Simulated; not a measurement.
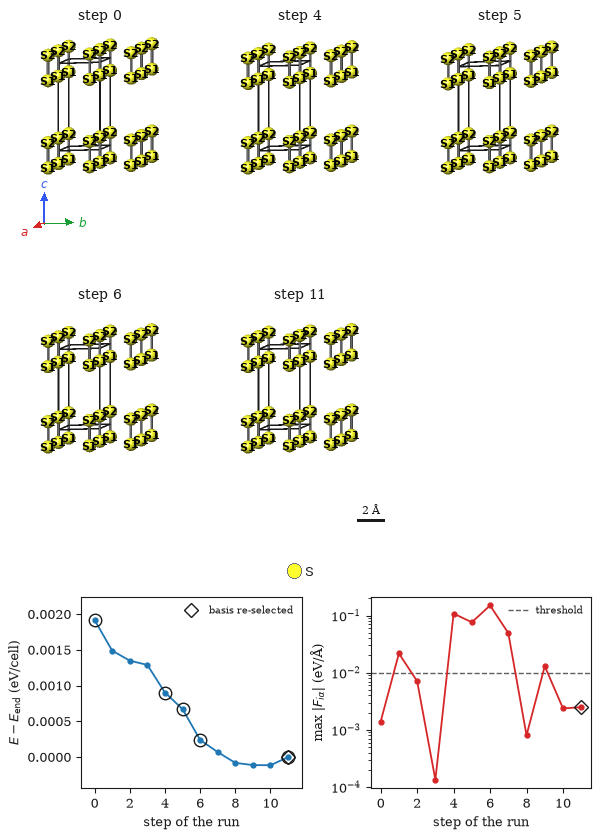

Frames of a relaxation of solid S (a generated structure, set up in P6/mmm), marked on the history of the run. A ball-and-stick model of the cell of the calculation, repeated 2 × 2 × 1 with one cell outlined, seen slightly off an axis.

All numbers below come from an electronic-structure code, DFT PBE, scalar-relativistic, plane waves, PAW. (plane-wave cutoff 420 eV; k-point mesh 18 × 18 × 10; occupations gaussian; smearing width 0.1 eV; no spin polarisation; cell and atoms relaxed; force threshold 0.01 eV/Å; at most 80 steps)

Q: Describe the path.

A: After 10 accepted moves (11 points after the start) the energy has fallen by 1.9 meV per cell of the calculation. The largest force component goes from 0.0014 to 0.0025 eV/Å. The pressure goes from −0.23 to 0.00 GPa. At 1 point the geometry stayed and the basis and grid were re-selected for the new cell (energy shift of 0.1 meV per cell of the calculation at most each time). The largest moves relative to the cell, 0.074 Å, are those of S1 and S2. S1 goes along −c. The drawn cell changes as follows: a = b 3.216 → 3.201 Å (−0.4 %), c 6.529 → 6.013 Å (−7.9 %); the volume changes by −8.7 %. The space group stays P6/mmm (No. 191). From step 0 to 4: S atoms move most (0.03 Å), volume −3.7 %, energy −1.0 meV per cell of the calculation. From step 4 to 5: volume −0.5 %, energy −0.2 meV per cell of the calculation. From step 5 to 6: S atoms move most (0.04 Å), volume −4.8 %, energy −0.4 meV per cell of the calculation. From step 6 to 11: volume +0.1 %, energy −0.2 meV per cell of the calculation.

```json
{"step": "0", "E − E(0), meV/atom": "0.00", "largest force component, eV/Å": "0.0014", "pressure, GPa": "-0.23", "volume, Å³/atom": "29.231", "note": ""}
{"step": "1", "E − E(0), meV/atom": "-0.21", "largest force component, eV/Å": "0.0217", "pressure, GPa": "0.04", "volume, Å³/atom": "28.816", "note": ""}
{"step": "2", "E − E(0), meV/atom": "-0.28", "largest force component, eV/Å": "0.0071", "pressure, GPa": "-0.03", "volume, Å³/atom": "28.894", "note": ""}
{"step": "3", "E − E(0), meV/atom": "-0.31", "largest force component, eV/Å": "0.0001", "pressure, GPa": "-0.04", "volume, Å³/atom": "28.848", "note": ""}
{"step": "4", "E − E(0), meV/atom": "-0.51", "largest force component, eV/Å": "0.1084", "pressure, GPa": "0.05", "volume, Å³/atom": "28.148", "note": ""}
{"step": "5", "E − E(0), meV/atom": "-0.62", "largest force component, eV/Å": "0.0762", "pressure, GPa": "0.02", "volume, Å³/atom": "28.016", "note": ""}
{"step": "6", "E − E(0), meV/atom": "-0.84", "largest force component, eV/Å": "0.1501", "pressure, GPa": "0.26", "volume, Å³/atom": "26.659", "note": ""}
{"step": "7", "E − E(0), meV/atom": "-0.92", "largest force component, eV/Å": "0.0494", "pressure, GPa": "-0.04", "volume, Å³/atom": "27.059", "note": ""}
{"step": "8", "E − E(0), meV/atom": "-1.00", "largest force component, eV/Å": "0.0008", "pressure, GPa": "-0.01", "volume, Å³/atom": "26.892", "note": ""}
{"step": "9", "E − E(0), meV/atom": "-1.02", "largest force component, eV/Å": "0.0130", "pressure, GPa": "0.02", "volume, Å³/atom": "26.687", "note": ""}
{"step": "10", "E − E(0), meV/atom": "-1.02", "largest force component, eV/Å": "0.0024", "pressure, GPa": "0.00", "volume, Å³/atom": "26.689", "note": ""}
{"step": "11", "E − E(0), meV/atom": "-0.96", "largest force component, eV/Å": "0.0025", "pressure, GPa": "0.00", "volume, Å³/atom": "26.689", "note": "same geometry, new basis"}
```

Cost: the PBE cell relaxation behind this (2 atoms in its input) took 79 s of wall time on one thread of Arm Neoverse V2, with a peak memory of 0.42 GiB. The command was `dft run input.yaml --threads 1 --pin off --max-ram 2560MiB --backend cpu --events-out ev --progress --plain --runs-dir out`. The host was shared with other jobs. The program was a development build.
